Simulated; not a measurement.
H$_{13}$O$_{6}$F: molecular dynamics (part 3 of 3)

Continued. System: H$_{13}$O$_{6}$F (disordered cell, 20 atoms in the cell). Method: DFT r2SCAN, scalar-relativistic, plane waves, PAW, no spin polarisation; cutoff 500 eV, 1×1×1 k-mesh, Fermi–Dirac smearing of 0.02 eV. It belongs to a series of runs on one base structure; here: dynamics from the last frame of the run before.

Geometry of the input (Å; fractional positions):
```
6.5281  0.0000  0.0000
0.0000  6.5281  0.0000
0.0000  0.0000  6.5281
O  0.2031  0.0155  0.6446
H  0.1791  0.1515  0.7076
H  0.1071  -0.0783  0.7136
O  0.1336  0.3780  0.8348
H  0.0821  0.3740  0.9757
H  0.2585  0.4573  0.8491
O  0.7843  0.5947  0.7851
H  0.7310  0.6493  0.6578
H  0.9071  0.5102  0.7648
O  -0.0116  0.2923  0.2125
H  -0.1404  0.2285  0.1838
H  0.0881  0.1831  0.2376
O  0.5976  0.2336  1.0898
H  0.6144  0.2449  0.9451
H  0.5145  0.1108  1.1142
O  0.3045  0.9391  0.2455
H  0.1906  0.8663  0.1831
H  0.2665  0.9639  0.3943
F  0.9703  0.8324  -0.0173
H  0.8764  0.7453  -0.0928
```

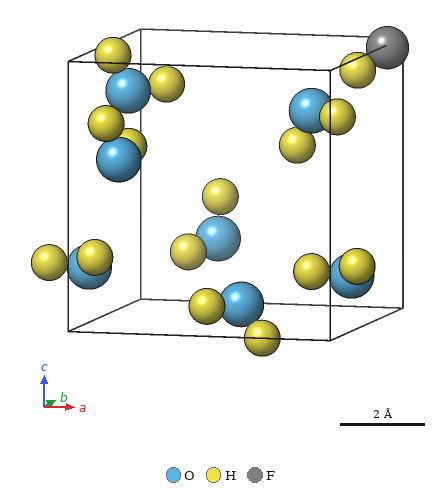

The geometry at step 51 of the log (spheres-only view of the cell of the calculation, seen slightly off an axis).

## Trajectory as extended XYZ, continued
```
20
Lattice="6.5281 0.0000 0.0000 0.0000 6.5281 0.0000 0.0000 0.0000 6.5281" Properties=species:S:1:pos:R:3:forces:R:3 step=32 time_fs=16.0 energy=-4430.27302 temperature=169.9
O     1.2647    0.1411    4.1910   -0.8531  -1.7779   1.2297
H     1.2128    1.0746    4.3879   -0.1642   0.6239   0.3463
H     0.7743   -0.2828    4.9736    1.0507   0.8333  -1.5415
O     0.8179    2.4832    5.5212    0.4157  -0.0015   0.0968
H     0.7196    2.1680    6.4710   -0.5731   0.2882  -0.3755
H     1.6593    2.9432    5.5068    0.1118   0.1479   0.0216
O     5.0547    3.7985    5.0847    0.0678  -0.0880  -0.6724
H     4.6199    3.9369    4.2241    0.3025   0.1287   0.5850
H     5.8928    3.3154    4.8893   -0.1669  -0.0698   0.3318
O    -0.0189    1.8452    1.3521    0.6513  -0.9014   0.6160
H    -0.9781    1.6580    1.3511    0.2772  -0.1788  -0.0076
H     0.4663    1.0172    1.6197   -0.6099   0.9079  -0.2292
O     3.8916    1.5226    7.1359    0.1264  -0.4119  -0.9831
H     4.4251    1.5219    6.3189   -0.4359   0.1763   0.4309
H     3.2995    0.7519    7.0262    0.1635   0.2905   0.5116
O     1.9918    6.2305    1.5743    1.0578   0.6926   1.8946
H     1.3202    5.6004    1.3891   -0.8842  -0.9536  -0.4728
H     2.0788    6.1915    2.5810   -0.3519   0.2752  -1.5529
F     6.4036    5.4574   -0.1081   -0.3141  -0.1437  -0.1724
H     5.7742    4.8571   -0.5560    0.1287   0.1618  -0.0569
20
Lattice="6.5281 0.0000 0.0000 0.0000 6.5281 0.0000 0.0000 0.0000 6.5281" Properties=species:S:1:pos:R:3:forces:R:3 step=35 time_fs=17.5 energy=-4430.27382 temperature=170.1
O     1.2573    0.1420    4.1902   -0.5351  -0.4751   1.0237
H     1.2206    1.1016    4.3794   -0.1587  -0.4953   0.1967
H     0.8126   -0.2710    4.9874    0.7088   0.6583  -1.1977
O     0.8131    2.4860    5.5256    0.9583   0.1960   0.2801
H     0.7170    2.1504    6.4755   -0.6065   0.3472  -0.5334
H     1.6660    2.9507    5.5334   -0.4170  -0.1090  -0.0210
O     5.0488    3.7894    5.0787    0.4383  -0.1770  -0.2452
H     4.6077    3.9286    4.2277    0.3269   0.1014   0.3319
H     5.8944    3.2913    4.9109   -0.4647   0.1190   0.2256
O    -0.0126    1.8389    1.3502    1.0971  -0.7690   0.6299
H    -0.9616    1.6710    1.3687   -0.3277  -0.2310  -0.0337
H     0.4497    1.0059    1.6301   -0.4380   0.8150  -0.2225
O     3.8923    1.5222    7.1352   -0.7277  -0.5571   0.0601
H     4.4228    1.5149    6.3467    0.2616   0.1535  -0.6299
H     3.2861    0.7562    7.0260    0.3169   0.4521   0.5433
O     1.9933    6.2405    1.5721   -0.0527  -0.4374   1.8789
H     1.3182    5.5689    1.3721    0.3622   0.2602   0.0020
H     2.0913    6.2042    2.5916   -0.5064   0.1917  -2.0050
F     6.4098    5.4609   -0.1073   -0.6642  -0.5191  -0.4268
H     5.7741    4.8482   -0.5653    0.4287   0.4758   0.1427
20
Lattice="6.5281 0.0000 0.0000 0.0000 6.5281 0.0000 0.0000 0.0000 6.5281" Properties=species:S:1:pos:R:3:forces:R:3 step=38 time_fs=19.0 energy=-4430.31448 temperature=186.3
O     1.2493    0.1423    4.1906    0.3023   1.0058  -0.3842
H     1.2249    1.1188    4.3753   -0.1560  -1.1363   0.0799
H     0.8653   -0.2460    4.9774   -0.1604  -0.1510   0.3224
O     0.8095    2.4890    5.5303    1.0821   0.2909   0.1383
H     0.7015    2.1401    6.4691   -0.5674   0.2930  -0.3661
H     1.6644    2.9562    5.5595   -0.5579  -0.1695  -0.0454
O     5.0435    3.7801    5.0724    0.6796  -0.1691   0.5863
H     4.6022    3.9225    4.2378    0.1319   0.1193  -0.2997
H     5.8866    3.2695    4.9373   -0.4568   0.1453   0.0275
O    -0.0049    1.8315    1.3491    0.7170  -0.0120   0.3880
H    -0.9515    1.6793    1.3856   -0.5604  -0.1713  -0.0551
H     0.4244    1.0110    1.6361    0.1127   0.0034   0.0368
O     3.8921    1.5211    7.1345   -0.8642  -0.2045   0.6897
H     4.4256    1.5110    6.3618    0.5814   0.0856  -1.1518
H     3.2791    0.7696    7.0373    0.1436   0.1620   0.4449
O     1.9947    6.2500    1.5723   -0.8606  -1.1905   0.5261
H     1.3231    5.5424    1.3549    1.1080   1.1156   0.3174
H     2.0933    6.2210    2.5613   -0.4117   0.0668  -0.9824
F     6.4153    5.4639   -0.1070   -0.7487  -0.6377  -0.4808
H     5.7829    4.8491   -0.5717    0.4855   0.5539   0.2083
20
Lattice="6.5281 0.0000 0.0000 0.0000 6.5281 0.0000 0.0000 0.0000 6.5281" Properties=species:S:1:pos:R:3:forces:R:3 step=41 time_fs=20.5 energy=-4430.30764 temperature=183.8
O     1.2417    0.1439    4.1905    0.9162   1.5124  -1.8844
H     1.2259    1.1131    4.3731   -0.1426  -0.8183   0.0545
H     0.9148   -0.2244    4.9745   -0.8092  -0.9440   1.8267
O     0.8074    2.4924    5.5351    0.6804   0.1971  -0.2448
H     0.6739    2.1359    6.4551   -0.4780   0.1564   0.0254
H     1.6516    2.9584    5.5847   -0.1946   0.0226  -0.0229
O     5.0391    3.7705    5.0669    0.4856   0.0334   1.1727
H     4.5997    3.9190    4.2417    0.0285   0.0905  -0.7044
H     5.8694    3.2506    4.9642   -0.1536   0.0041  -0.2124
O     0.0037    1.8242    1.3485   -0.2884   0.7591   0.1210
H    -0.9525    1.6840    1.4013   -0.1941  -0.0288  -0.1011
H     0.4014    1.0159    1.6429    0.6440  -0.8886   0.3409
O     3.8909    1.5197    7.1346    0.0658   0.4064   0.1863
H     4.4393    1.5090    6.3543    0.0127  -0.0074  -0.4576
H     3.2748    0.7860    7.0580   -0.1977  -0.3556   0.2617
O     1.9951    6.2579    1.5731   -0.9051  -1.0175  -1.7833
H     1.3503    5.5382    1.3440    0.9136   1.0033   0.2975
H     2.0868    6.2392    2.5122   -0.1264  -0.0297   1.3529
F     6.4200    5.4661   -0.1072   -0.5134  -0.4329  -0.3154
H     5.8016    4.8615   -0.5740    0.2562   0.3374   0.0867
20
Lattice="6.5281 0.0000 0.0000 0.0000 6.5281 0.0000 0.0000 0.0000 6.5281" Properties=species:S:1:pos:R:3:forces:R:3 step=45 time_fs=22.5 energy=-4430.32654 temperature=191.1
O     1.2332    0.1486    4.1869    0.2719  -0.6296  -0.5628
H     1.2226    1.0841    4.3726   -0.1197   0.7521   0.2213
H     0.9575   -0.2236    5.0236   -0.1938  -0.3302   0.2782
O     0.8058    2.4973    5.5410   -0.0780  -0.0799  -0.7108
H     0.6215    2.1352    6.4387   -0.2939   0.0286   0.4429
H     1.6305    2.9634    5.6180    0.4544   0.3457   0.0984
O     5.0340    3.7580    5.0620   -0.3472   0.5067   0.8736
H     4.5987    3.9165    4.2257    0.3531  -0.1061  -0.2626
H     5.8431    3.2246    4.9922    0.3332  -0.2270  -0.4493
O     0.0145    1.8158    1.3480   -0.8985   0.2607   0.3430
H    -0.9581    1.6896    1.4185    0.4316   0.0928  -0.1720
H     0.3912    0.9952    1.6625    0.4934  -0.4660   0.1435
O     3.8896    1.5188    7.1349    1.0150   0.6963  -0.7062
H     4.4548    1.5057    6.3329   -0.8896  -0.1319   0.6410
H     3.2625    0.7956    7.0939   -0.2227  -0.5156   0.0754
O     1.9939    6.2668    1.5703    0.4766   0.6274  -2.0787
H     1.4116    5.5600    1.3373   -0.5423  -0.6838  -0.2300
H     2.0742    6.2627    2.4954   -0.0188  -0.0360   2.2373
F     6.4254    5.4684   -0.1079    0.1575   0.2057   0.1725
H     5.8329    4.8869   -0.5757   -0.3824  -0.3097  -0.3544
20
Lattice="6.5281 0.0000 0.0000 0.0000 6.5281 0.0000 0.0000 0.0000 6.5281" Properties=species:S:1:pos:R:3:forces:R:3 step=48 time_fs=24.0 energy=-4430.31006 temperature=184.8
O     1.2274    0.1516    4.1830   -0.1952  -1.8328   1.0329
H     1.2170    1.0765    4.3772   -0.1097   1.2816   0.3018
H     0.9825   -0.2332    5.0720    0.2653   0.3748  -1.4438
O     0.8047    2.5008    5.5443   -0.1690  -0.1444  -0.6680
H     0.5746    2.1358    6.4362   -0.0602   0.0932   0.3736
H     1.6239    2.9748    5.6451    0.3581   0.2592   0.1797
O     5.0298    3.7493    5.0597   -0.6054   0.6271   0.3757
H     4.6060    3.9125    4.2060    0.5998  -0.2320   0.2359
H     5.8302    3.2003    5.0026    0.3503  -0.1567  -0.4801
O     0.0213    1.8101    1.3482   -0.5529  -0.6913   0.7339
H    -0.9533    1.6958    1.4274    0.4535   0.0764  -0.1822
H     0.3963    0.9671    1.6812    0.0633   0.5393  -0.3084
O     3.8900    1.5192    7.1343    0.5718   0.3191  -0.5382
H     4.4467    1.5002    6.3297   -0.8753  -0.2001   0.5552
H     3.2481    0.7907    7.1232    0.2075  -0.0715   0.0162
O     1.9936    6.2741    1.5650    1.3506   1.5611   0.5223
H     1.4482    5.5638    1.3282   -1.1844  -1.5885  -0.4619
H     2.0638    6.2793    2.5350   -0.2568  -0.0796  -0.0593
F     6.4295    5.4704   -0.1083    0.4192   0.4487   0.3618
H     5.8486    4.9000   -0.5847   -0.6306  -0.5837  -0.5472
20
Lattice="6.5281 0.0000 0.0000 0.0000 6.5281 0.0000 0.0000 0.0000 6.5281" Properties=species:S:1:pos:R:3:forces:R:3 step=51 time_fs=25.5 energy=-4430.31331 temperature=186.0
O     1.2213    0.1523    4.1804   -0.2255  -1.0428   1.6195
H     1.2091    1.0940    4.3879   -0.0945   0.3758   0.1219
H     1.0125   -0.2356    5.0914    0.2844   0.5220  -1.8820
O     0.8033    2.5042    5.5468    0.1071  -0.0534  -0.3188
H     0.5265    2.1385    6.4414    0.2422   0.2304   0.0727
H     1.6243    2.9912    5.6760   -0.1785  -0.0747   0.1724
O     5.0248    3.7414    5.0579   -0.2335   0.3925   0.2094
H     4.6256    3.9038    4.1906    0.5514  -0.2074   0.3123
H     5.8243    3.1729    5.0029    0.0593   0.1498  -0.3777
O     0.0273    1.8034    1.3493   -0.0133  -1.0312   0.8574
H    -0.9394    1.7036    1.4324    0.0571   0.0013  -0.1429
H     0.4033    0.9496    1.6935   -0.1236   0.9864  -0.5633
O     3.8912    1.5200    7.1329   -0.3872  -0.0450   0.3863
H     4.4208    1.4904    6.3371   -0.2807  -0.2525  -0.3162
H     3.2381    0.7841    7.1528    0.5672   0.3396  -0.0152
O     1.9949    6.2834    1.5604    0.6217   0.5702   1.7783
H     1.4620    5.5371    1.3102   -0.3440  -0.5059  -0.0365
H     2.0482    6.2941    2.5748   -0.3843  -0.1575  -1.6609
F     6.4341    5.4728   -0.1083    0.1008   0.1233   0.0786
H     5.8516    4.9015   -0.6047   -0.3260  -0.3208  -0.2952
20
Lattice="6.5281 0.0000 0.0000 0.0000 6.5281 0.0000 0.0000 0.0000 6.5281" Properties=species:S:1:pos:R:3:forces:R:3 step=54 time_fs=27.0 energy=-4430.32298 temperature=190.0
O     1.2151    0.1516    4.1799    0.0126   0.5927   0.9159
H     1.1991    1.1193    4.4011   -0.0742  -0.7757  -0.1284
H     1.0483   -0.2278    5.0726    0.0246   0.0772  -0.9194
O     0.8021    2.5076    5.5489    0.2683  -0.0057   0.0564
H     0.4835    2.1461    6.4482    0.5153   0.3111  -0.2169
H     1.6211    3.0063    5.7104   -0.5624  -0.3139   0.1011
O     5.0195    3.7340    5.0565    0.3665   0.0311   0.3997
H     4.6568    3.8908    4.1812    0.2553  -0.0449  -0.0437
H     5.8197    3.1488    4.9952   -0.2126   0.4526  -0.1846
O     0.0333    1.7955    1.3515    0.2650  -0.5332   0.6244
H    -0.9244    1.7113    1.4343   -0.4158  -0.0865  -0.0852
H     0.4080    0.9520    1.6943    0.0095   0.6063  -0.4715
O     3.8918    1.5207    7.1321   -0.9187  -0.0258   1.2362
H     4.3887    1.4752    6.3376    0.2779  -0.2905  -1.1476
H     3.2396    0.7842    7.1822    0.5474   0.3605  -0.0229
O     1.9971    6.2933    1.5579   -0.4231  -0.9063   1.5049
H     1.4685    5.5001    1.2916    0.6456   1.0189   0.4650
H     2.0246    6.3056    2.5811   -0.3234  -0.1905  -1.8400
F     6.4388    5.4753   -0.1082   -0.4596  -0.4361  -0.4231
H     5.8480    4.8965   -0.6306    0.2016   0.1586   0.1797
20
Lattice="6.5281 0.0000 0.0000 0.0000 6.5281 0.0000 0.0000 0.0000 6.5281" Properties=species:S:1:pos:R:3:forces:R:3 step=57 time_fs=28.5 energy=-4430.33619 temperature=195.3
O     1.2088    0.1517    4.1805    0.3125   1.9162  -0.9072
H     1.1876    1.1292    4.4118   -0.0545  -1.1804  -0.2499
H     1.0844   -0.2191    5.0358   -0.3027  -0.8083   1.0574
O     0.8012    2.5109    5.5510    0.0819  -0.1143   0.2473
H     0.4515    2.1603    6.4505    0.6573   0.2758  -0.3607
H     1.6066    3.0150    5.7471   -0.4558  -0.2546   0.0438
O     5.0147    3.7267    5.0556    0.6653  -0.1587   0.5311
H     4.6934    3.8769    4.1708   -0.0406   0.1378  -0.3898
H     5.8111    3.1341    4.9835   -0.2215   0.5334   0.0345
O     0.0395    1.7869    1.3546   -0.1005   0.5391   0.1910
H    -0.9177    1.7173    1.4343   -0.4800  -0.1622  -0.0576
H     0.4134    0.9664    1.6854    0.3511  -0.3590  -0.1104
O     3.8914    1.5215    7.1328   -0.3153   0.3237   0.8289
H     4.3614    1.4539    6.3156    0.0880  -0.2432  -0.7743
H     3.2523    0.7914    7.2111    0.1616  -0.0176   0.0114
O     1.9987    6.3022    1.5575   -0.7756  -1.4763   0.3152
H     1.4876    5.4833    1.2822    0.8763   1.5338   0.5527
H     1.9942    6.3131    2.5498   -0.1676  -0.1471  -0.7214
F     6.4430    5.4773   -0.1086   -0.8129  -0.7911  -0.7637
H     5.8484    4.8945   -0.6530    0.5331   0.4532   0.5217
20
Lattice="6.5281 0.0000 0.0000 0.0000 6.5281 0.0000 0.0000 0.0000 6.5281" Properties=species:S:1:pos:R:3:forces:R:3 step=60 time_fs=30.0 energy=-4430.35369 temperature=202.4
O     1.2029    0.1543    4.1800    0.3488   1.7524  -1.7369
H     1.1748    1.1151    4.4174   -0.0475  -0.6514  -0.1641
H     1.1145   -0.2270    5.0198   -0.3501  -1.1605   1.8023
O     0.8004    2.5140    5.5534   -0.2813  -0.2906   0.1634
H     0.4333    2.1801    6.4454    0.5943   0.1149  -0.2906
H     1.5829    3.0187    5.7848    0.0321   0.0431   0.0370
O     5.0108    3.7192    5.0554    0.4287  -0.0261   0.1565
H     4.7295    3.8658    4.1529   -0.1467   0.2230  -0.2326
H     5.7981    3.1304    4.9726    0.0649   0.3362   0.2175
O     0.0457    1.7789    1.3580   -0.7769   1.3246  -0.0619
H    -0.9205    1.7197    1.4331   -0.0744  -0.2407  -0.0676
H     0.4260    0.9736    1.6740    0.5361  -1.0324   0.1484
O     3.8905    1.5227    7.1346    0.7037   0.6223  -0.4006
H     4.3353    1.4275    6.2782   -0.4625  -0.0769   0.3784
H     3.2683    0.7981    7.2403   -0.2710  -0.4515   0.0875
O     1.9994    6.3091    1.5573   -0.3006  -0.8603  -1.3290
H     1.5244    5.4974    1.2840    0.3489   0.7524   0.1505
H     1.9600    6.3176    2.5047   -0.0728  -0.0221   1.3521
F     6.4463    5.4784   -0.1099   -0.7895  -0.7817  -0.7760
H     5.8597    4.9017   -0.6646    0.5159   0.4253   0.5656
20
Lattice="6.5281 0.0000 0.0000 0.0000 6.5281 0.0000 0.0000 0.0000 6.5281" Properties=species:S:1:pos:R:3:forces:R:3 step=64 time_fs=32.0 energy=-4430.34294 temperature=198.0
O     1.1957    0.1607    4.1763    0.1911  -1.0659   0.0958
H     1.1561    1.0806    4.4211   -0.0865   0.9733   0.2755
H     1.1440   -0.2706    5.0471   -0.1474   0.0396  -0.5288
O     0.7988    2.5176    5.5569   -0.2427  -0.1792  -0.2522
H     0.4274    2.2092    6.4306    0.1867  -0.2684   0.1856
H     1.5539    3.0259    5.8361    0.4600   0.2931  -0.0533
O     5.0063    3.7093    5.0552   -0.1901   0.3841  -0.7558
H     4.7730    3.8582    4.1241   -0.1361   0.2010   0.4540
H     5.7847    3.1352    4.9656    0.5619  -0.0824   0.3657
O     0.0522    1.7710    1.3624   -0.8098   0.7171   0.2628
H    -0.9251    1.7145    1.4291    0.4225  -0.3474  -0.0814
H     0.4585    0.9525    1.6621    0.0139  -0.2666  -0.1544
O     3.8909    1.5255    7.1360    0.8403   0.2766  -1.1380
H     4.2851    1.3905    6.2426   -0.6124   0.1463   1.0640
H     3.2813    0.7929    7.2824   -0.2279  -0.2887   0.1453
O     2.0000    6.3171    1.5546    0.9090   1.2206  -0.8236
H     1.5804    5.5326    1.2879   -0.8729  -1.5344  -0.7708
H     1.9119    6.3234    2.4912   -0.0227   0.1199   1.8589
F     6.4494    5.4787   -0.1128   -0.1487  -0.1876  -0.2113
H     5.8898    4.9236   -0.6629   -0.0882  -0.1509   0.0620
20
Lattice="6.5281 0.0000 0.0000 0.0000 6.5281 0.0000 0.0000 0.0000 6.5281" Properties=species:S:1:pos:R:3:forces:R:3 step=67 time_fs=33.5 energy=-4430.30887 temperature=184.3
O     1.1907    0.1643    4.1733    0.1957  -2.1073   1.0463
H     1.1400    1.0741    4.4294   -0.0953   1.2772   0.4418
H     1.1618   -0.3057    5.0613   -0.1281   0.7842  -1.7044
O     0.7972    2.5200    5.5592    0.3413   0.2541  -0.4005
H     0.4286    2.2251    6.4231   -0.1549  -0.5478   0.5791
H     1.5421    3.0378    5.8732    0.2338   0.1055  -0.3111
O     5.0027    3.7023    5.0540   -0.2177   0.4450  -1.0481
H     4.8020    3.8577    4.1119   -0.1803   0.1835   0.6349
H     5.7873    3.1379    4.9692    0.5761  -0.1436   0.4349
O     0.0558    1.7662    1.3661   -0.2542  -0.0486   0.5408
H    -0.9195    1.7022    1.4241    0.3464  -0.3904  -0.0749
H     0.4847    0.9279    1.6502   -0.4577   0.5791  -0.4628
O     3.8924    1.5281    7.1354    0.0897  -0.2839  -0.4958
H     4.2326    1.3658    6.2402   -0.2254   0.1669   0.4592
H     3.2853    0.7816    7.3175    0.1365   0.2650   0.1135
O     2.0015    6.3246    1.5511    0.5922   1.1377   1.1143
H     1.6048    5.5284    1.2747   -0.7506  -1.4295  -0.6914
H     1.8754    6.3302    2.5253    0.1750   0.0842  -0.0529
F     6.4515    5.4786   -0.1154    0.4530   0.3754   0.3509
H     5.9115    4.9374   -0.6591   -0.6754  -0.7067  -0.4737
20
Lattice="6.5281 0.0000 0.0000 0.0000 6.5281 0.0000 0.0000 0.0000 6.5281" Properties=species:S:1:pos:R:3:forces:R:3 step=70 time_fs=35.0 energy=-4430.31830 temperature=188.0
O     1.1859    0.1653    4.1716    0.1709  -0.9768   0.9849
H     1.1220    1.0926    4.4466   -0.0124   0.1708   0.2031
H     1.1767   -0.3252    5.0410   -0.1597   0.7706  -1.4470
O     0.7961    2.5227    5.5609    0.7625   0.5597  -0.0933
H     0.4269    2.2296    6.4273   -0.2419  -0.6292   0.5546
H     1.5353    3.0518    5.9036   -0.1175  -0.1711  -0.5878
O     4.9989    3.6960    5.0515    0.2373   0.2138  -0.7505
H     4.8272    3.8612    4.1124   -0.2661   0.2125   0.3021
H     5.8016    3.1381    4.9821    0.2073   0.0707   0.4613
O     0.0591    1.7615    1.3705    0.2445  -0.2072   0.5341
H    -0.9069    1.6815    1.4175   -0.0470  -0.3885  -0.0735
H     0.5016    0.9147    1.6287   -0.5371   0.7640  -0.5143
O     3.8941    1.5304    7.1342   -0.5716  -0.5286   0.6229
H     4.1755    1.3444    6.2469    0.2287   0.0490  -0.6245
H     3.2919    0.7756    7.3550    0.3392   0.6239   0.0800
O     2.0038    6.3334    1.5490   -0.4883  -0.5992   1.7922
H     1.6144    5.4966    1.2478    0.1346   0.4169   0.0750
H     1.8426    6.3388    2.5595    0.3611  -0.0021  -1.3971
F     6.4540    5.4789   -0.1176    0.4843   0.3793   0.3602
H     5.9196    4.9369   -0.6645   -0.7289  -0.7285  -0.4825
```

## Results in brief

- outcome: finished
- mean temperature over the second half: 189 K
- trajectory: 70 steps, 35 fs
- ensemble: nve
- temperature in the input: 250.0 K
- time step: 0.5 fs
- electrons treated: 56
- potential energy (free energy of the electrons) (last step): −4430.3183 eV
- Fermi energy (last step): −1.567 eV
- largest force (length of the vector) (last step): 1.952 eV/Å
- hardware: 1 thread of Intel Xeon @ 2.50GHz (Skylake/Cascade Lake), 16 GiB of memory available, shared host
- wall time: 14 min
- peak memory: 0.87 GiB

The k-point mesh may be coarse for a cell of this size, so the results may not be converged. So short a trajectory is not equilibrated.
